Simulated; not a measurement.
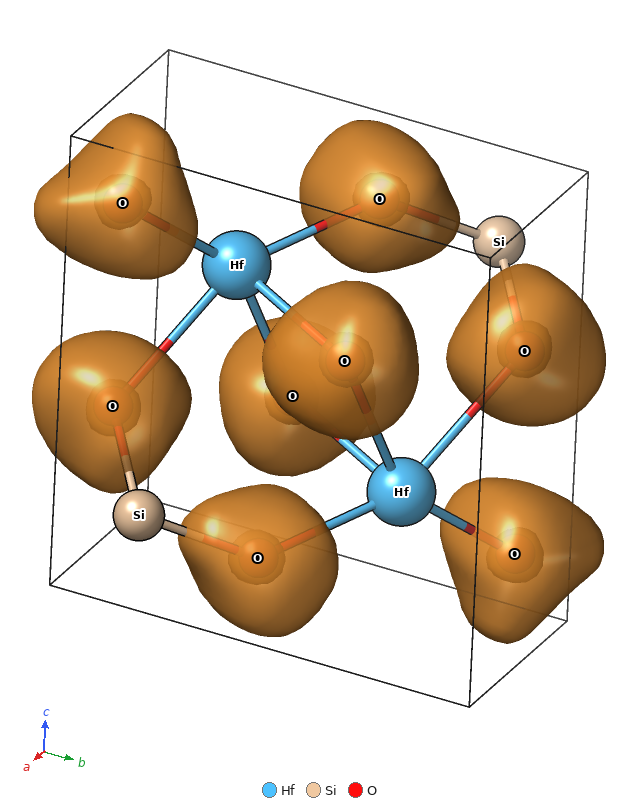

Figure 1: HfSiO₄. Isosurface of the electron localisation function at 0.65 (orange), seen slightly off an axis. Core shells and regions of very low density are left out. Sticks mark near contacts.

Space group P-1; a cell that goes back to a database of computed crystals (as listed there, or changed since), not necessarily the ambient phase; started from the monoclinic host prototype, which need not be the ambient phase.

These are results of DFT, r2SCAN, plane waves, PAW, not measurements.

Describe the localisation domains.

The surface consists of eight regions on O in which the atom's valence shell and bonds are merged, counted in one cell of 12 atoms. Regions shared between cells count once.

Values along some short contacts:
Si–O (1.66 Å): the ELF peaks at about 0.85 between the atoms. Hf–O (2.08 Å): the ELF peaks at about 0.85 in the valence shell of O, 0.6 Å from its nucleus, and drops to about 0.15 between the two atoms; no localised pair shows between them.

Time and hardware: the r2SCAN single point behind this (12 atoms in its input) took 25 s on one NVIDIA H100 GPU, with 2 threads of AMD EPYC 7R13 (Zen 3). The machine was shared with other jobs. The program was a development build.
